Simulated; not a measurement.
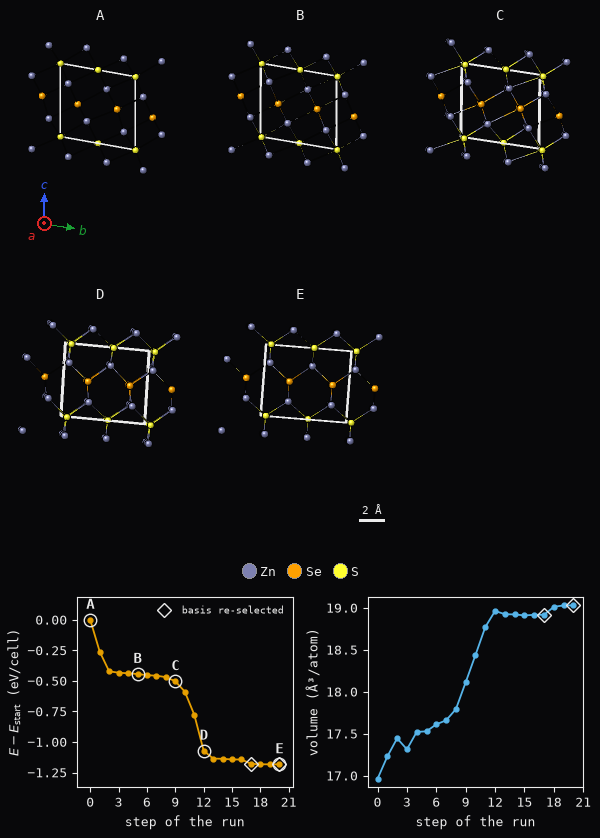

Frames of a relaxation of a crystal of Zn2SeS (built on the Ca2NCl-166 type type), marked on the history of the run. Style: ball-and-stick. Shown: the cell of the calculation, reduced to other axes, along the a axis. Lengths and directions refer to the drawn axes.

Case: shaken.

The calculation used an electronic-structure code, DFT, PBEsol, plane waves, PAW. (plane-wave cutoff 420 eV; k-point mesh 4 × 6 × 6; occupations fermi dirac; smearing width 0.05 eV; no spin polarisation; cell and atoms relaxed; force threshold 0.01 eV/Å; at most 120 steps)

Describe the path.

The atom that moves furthest relative to the cell is a Zn atom (0.73 Å roughly along [2 −1 0]). Largest moves by element: Zn 0.73 Å, Se 0.61 Å, S 0.58 Å. The volume changes by +12.2 %, with a 3.636 → 3.658 Å (+0.6 %), b 6.276 → 7.066 Å (+12.6 %), c 6.294 → 6.171 Å (−1.9 %), α 99.7° → 90.6°, β 106.3° → 107.2°, γ 90.1° → 87.9°. Among the contacts that change: S–Zn 2.581 → 3.843 Å, Se–Zn 2.663 → 3.897 Å, S–Zn 2.700 → 3.843 Å, S–Zn 2.523 → 3.566 Å. Bonds break: Se–Zn (2.50 → 3.51 Å), Se–Zn (2.66 → 3.90 Å), Se–Zn (2.68 → 3.90 Å), S–Zn (2.52 → 3.57 Å). Bond angles that change, for instance: Se–Zn–S 174.4° → 129.8°, Se–Zn–S 175.2° → 132.3°, Zn–S–Zn 171.9° → 129.2°. The space group (tolerance 0.01 Å) goes from P1 (No. 1) to C2 (No. 5). The energy falls by 1.183 eV per cell of the calculation in 18 accepted moves (20 points after the start). Largest force component: 1.3 eV/Å at the start, 0.0027 eV/Å at the end. Pressure: 3.21 GPa at the start and 0.00 GPa at the end. The SCF was repeated twice at an unchanged geometry on a basis and grid sized afresh for the cell, which shifted the energy by 35.1 meV per cell of the calculation at most. Cost: 11 min on 2 threads of Arm Neoverse V2, with other jobs on the host, peak memory 0.81 GiB. From step 0 to 5: Se and Zn atoms move most (0.23 Å), volume +3.3 %, energy −0.443 eV per cell of the calculation. From step 5 to 9: a Zn atom moves most (0.35 Å), volume +3.3 %, energy −59.4 meV per cell of the calculation. From step 9 to 12: a Zn atom moves most (0.45 Å), volume +4.7 %, energy −0.569 eV per cell of the calculation. From step 12 to 20: a Se atom moves most (0.16 Å), volume +0.3 %, energy −0.111 eV per cell of the calculation.

```csv
step,"E − E(0), meV/atom","largest force component, eV/Å","pressure, GPa","volume, Å³/atom",note
0,0.00,1.2709,3.21,16.963,
1,-32.54,0.5832,0.69,17.229,
2,-52.69,0.1571,-0.20,17.446,
3,-54.06,0.1040,0.33,17.314,
4,-54.68,0.0843,-0.25,17.522,
5,-55.39,0.0450,-0.15,17.529,
6,-56.57,0.0827,-0.06,17.613,
7,-57.14,0.0982,0.07,17.660,
8,-58.60,0.1440,0.12,17.793,
9,-62.82,0.3444,0.37,18.114,
10,-73.38,0.4489,0.41,18.439,
11,-96.92,0.4445,0.23,18.771,
12,-133.96,0.1606,-0.27,18.963,
13,-141.91,0.0365,0.02,18.925,
14,-142.18,0.1346,-0.05,18.922,
15,-142.86,0.0099,0.04,18.910,
16,-142.87,0.0024,0.02,18.918,
17,-147.26,0.0034,0.34,18.918,"same geometry, new basis"
18,-147.80,0.0120,0.06,19.013,
19,-147.81,0.0027,0.00,19.029,
20,-147.85,0.0027,0.00,19.029,"same geometry, new basis"
```
